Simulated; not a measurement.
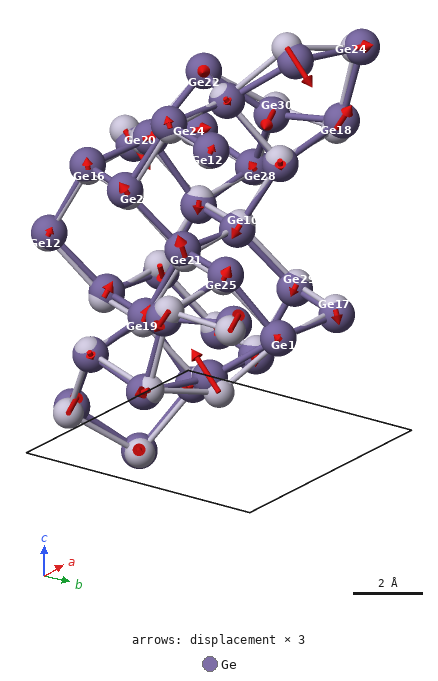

This is a relaxation of a slab of composition Ge₃₂. The starting structure is drawn faded, the final one solid; red arrows show the displacements, magnified 3 times.

Style: ball-and-stick. Shown: the cell of the calculation, outlined in the plane, without the vacuum (origin shifted), from a free direction.

The calculation used an electronic-structure code, DFT, PBEsol, PAW, plane waves.

Input
```yaml
crystal:
  lattice:
    - [5.675592, 5.675592, 0.000000]
    - [-5.675592, 5.675592, 0.000000]
    - [0.000000, 0.000000, 23.932286]
  atoms:
    - { symbol: Ge, position: [0.999547, 0.091996, 0.281954] }
    - { symbol: Ge, position: [0.999952, 0.998411, 0.530440] }
    - { symbol: Ge, position: [0.500848, 0.412204, 0.279061] }
    - { symbol: Ge, position: [0.508009, 0.495518, 0.529550] }
    - { symbol: Ge, position: [0.245676, 0.002485, 0.351499] }
    - { symbol: Ge, position: [0.255084, 0.002196, 0.589619] }
    - { symbol: Ge, position: [0.743450, 0.501954, 0.352568] }
    - { symbol: Ge, position: [0.746089, 0.499751, 0.588748] }
    - { symbol: Ge, position: [0.995697, 0.407850, 0.304097] }
    - { symbol: Ge, position: [0.999936, 0.499632, 0.530092] }
    - { symbol: Ge, position: [0.500194, 0.092972, 0.305697] }
    - { symbol: Ge, position: [0.496889, 0.003102, 0.530540] }
    - { symbol: Ge, position: [0.251780, 0.497903, 0.351954] }
    - { symbol: Ge, position: [0.247676, 0.497949, 0.587016] }
    - { symbol: Ge, position: [0.753167, 0.003107, 0.351533] }
    - { symbol: Ge, position: [0.748197, 0.001767, 0.590583] }
    - { symbol: Ge, position: [0.246239, 0.747520, 0.411790] }
    - { symbol: Ge, position: [0.250650, 0.749410, 0.648422] }
    - { symbol: Ge, position: [0.751876, 0.246076, 0.409963] }
    - { symbol: Ge, position: [0.750077, 0.252413, 0.649411] }
    - { symbol: Ge, position: [0.000798, 0.252688, 0.468745] }
    - { symbol: Ge, position: [0.000559, 0.339391, 0.719778] }
    - { symbol: Ge, position: [0.501410, 0.751901, 0.469475] }
    - { symbol: Ge, position: [0.498125, 0.655360, 0.719454] }
    - { symbol: Ge, position: [0.248095, 0.244864, 0.411361] }
    - { symbol: Ge, position: [0.248341, 0.251753, 0.649071] }
    - { symbol: Ge, position: [0.752397, 0.751705, 0.411847] }
    - { symbol: Ge, position: [0.750093, 0.748116, 0.647993] }
    - { symbol: Ge, position: [0.004112, 0.749169, 0.471059] }
    - { symbol: Ge, position: [0.998909, 0.659101, 0.696172] }
    - { symbol: Ge, position: [0.501370, 0.250809, 0.469233] }
    - { symbol: Ge, position: [0.500615, 0.346117, 0.695346] }
kpoints:
  mp_grid: { grid: [3, 3, 1] }
hamiltonian:
  xc: pbesol
scf:
  occupations: { method: fermi_dirac, width: 0.01 }
relax:
  f_tol: 0.03
  max_steps: 80
  escape_saddle: false
  adjacent_minimum: "off"
output:
  forces: true
  eigenvalues: true
  populations: true
```

Run as
```bash
dft run in.yaml --threads 8 --pin off --max-ram 118750MiB --runs-dir r --events-out ev --progress --plain --backend cuda --devices 0, --max-vram 170GiB
```

> What happened in the run?

The energy falls by 2.070 eV per cell of the calculation in 6 geometry steps. The largest force component goes from 0.94 to 0.027 eV/Å. The largest move relative to the structure's centre is that of Ge9, 0.51 Å at 32° to the normal (+c side). The cell doesn't change. Near-neighbour distances that change, for instance: Ge24–Ge28 2.751 → 2.534 Å, Ge3–Ge13 2.741 → 2.531 Å, Ge18–Ge24 2.721 → 2.520 Å, Ge3–Ge7 2.721 → 2.530 Å. Bond angles that change, for instance: Ge11–Ge5–Ge25 91.1° → 73.7°, Ge14–Ge18–Ge30 91.6° → 74.3°, Ge9–Ge7–Ge19 89.1° → 74.6°. The run took 7.6 s on 1 × NVIDIA GB200 with 8 threads of Arm Neoverse-V2, peak memory 2.5 GiB.
